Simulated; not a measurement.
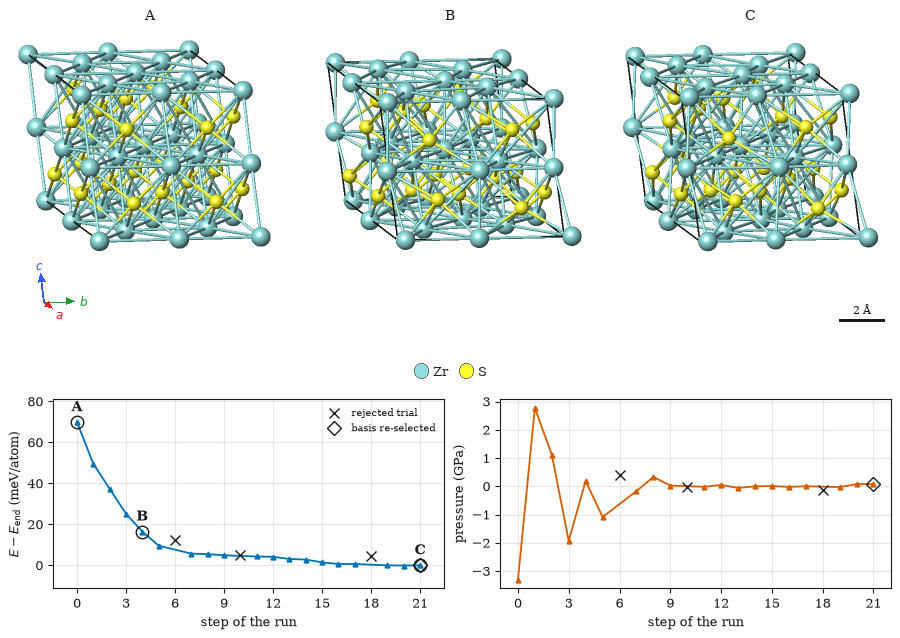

Frames of a relaxation of crystalline Zr8S7 (a generated structure, set up in P1) (coarse preliminary run), marked on the history of the run. A ball-and-stick model of the larger cell on standard axes (2 times the calculation's cell), seen slightly off an axis.

Case: 1 of 8 S atoms taken out at random.

Theory: DFT PBE, scalar-relativistic, plane waves, PAW.

Input file:
```yaml
crystal:
  lattice:
    - [-5.2285202026, 0.0, 5.2285202026]
    - [-5.2285202026, -5.2285202026, 0.0]
    - [0.0, -5.2285202026, 5.2285202026]
  atoms:
    - { symbol: Zr, position: [0.4973811165, 0.996949466, 0.0020333221] }
    - { symbol: Zr, position: [0.5050977257, 0.4987129948, 0.9956873344] }
    - { symbol: Zr, position: [0.4953223777, 0.0030095457, 0.5000801981] }
    - { symbol: Zr, position: [0.5001386006, 0.4999102334, 0.4964832509] }
    - { symbol: Zr, position: [0.0017297417, 0.9975264076, 0.9983541988] }
    - { symbol: Zr, position: [0.9981023716, 0.4999545815, 0.0006456805] }
    - { symbol: Zr, position: [0.0034379545, 0.0016428401, 0.4937280416] }
    - { symbol: Zr, position: [0.9933104775, 0.500202725, 0.5013905686] }
    - { symbol: S, position: [0.2503469231, 0.7492373576, 0.2488507204] }
    - { symbol: S, position: [0.2550571468, 0.7513518824, 0.748368065] }
    - { symbol: S, position: [0.2420967254, 0.2498868132, 0.7560318719] }
    - { symbol: S, position: [0.7519306927, 0.7559366594, 0.2434409332] }
    - { symbol: S, position: [0.7531142694, 0.2475962127, 0.2444128114] }
    - { symbol: S, position: [0.7514890499, 0.748117431, 0.7577579517] }
    - { symbol: S, position: [0.7475945346, 0.2525131634, 0.7516873541] }
  symmetry: { detect: false }
basis:
  ecutwfc: 420
kpoints:
  mp_grid: { grid: [2, 2, 2], shift: [0.5, 0.5, 0.5] }
hamiltonian:
  xc: pbe
scf:
  occupations: { method: gaussian, width: 0.1 }
  lower_state_search: "off"
output:
  forces: true
  stress: true
  eigenvalues: true
relax:
  adjacent_minimum: "off"
  f_tol: 0.04
  max_steps: 50
  cell: { stress_tol: 0.3 }
```

Launched with:
```bash
dft run input.yaml --threads 4 --pin off --max-ram 9216MiB --backend cpu --events-out ev --progress --plain --runs-dir out
```

Question: Describe the path.

Answer: The energy falls by 69.9 meV per atom in 17 accepted moves (21 points after the start). The largest force component goes from 0.64 to 0.013 eV/Å. The pressure goes from −3.31 to 0.08 GPa. The line search rejected the trial steps at points 6, 10, 18 of the run, counted from 0. The SCF was repeated once at an unchanged geometry on a basis and grid sized afresh for the cell, which shifted the energy by 0.1 meV per atom at most. The atom that moves furthest relative to the cell is Zr4 (0.40 Å along [1 3 0]). Largest moves by element: Zr 0.40 Å, S 0.33 Å. Cell: a 12.807 → 12.680 Å (−1.0 %), b 7.394 → 7.352 Å (−0.6 %), c 7.394 → 7.307 Å (−1.2 %), α 90.0° → 90.6°, β 125.3° → 125.6°, γ 90.0° → 89.6°. Volume −3.2 %. Near-neighbour distances that change, for instance: Zr4–Zr7 3.703 → 3.146 Å, Zr2–Zr5 3.705 → 3.166 Å, Zr4–Zr6 3.674 → 3.141 Å, Zr4–Zr7 (another image) 3.691 → 4.211 Å. Bond angles that change, for instance: Zr4–S12–Zr5 179.0° → 158.6°, Zr4–S9–Zr5 179.6° → 159.2°, Zr4–S15–Zr5 178.2° → 158.2°. The space group stays P1 (No. 1). The run took 24 s on 4 threads of AMD EPYC 9R45 96-Core Processor (Zen 5) (shared host), peak memory 0.86 GiB. Energy changes below include the shifts from bases selected anew. From step 0 to 4: Zr atoms move most (0.35 Å), volume −3.2 %, energy −53.4 meV per atom. From step 4 to 21: Zr4 moves most (0.25 Å), energy −16.5 meV per atom.

Limits of the set-up: the k-point mesh may be coarse for a cell with partly filled bands.
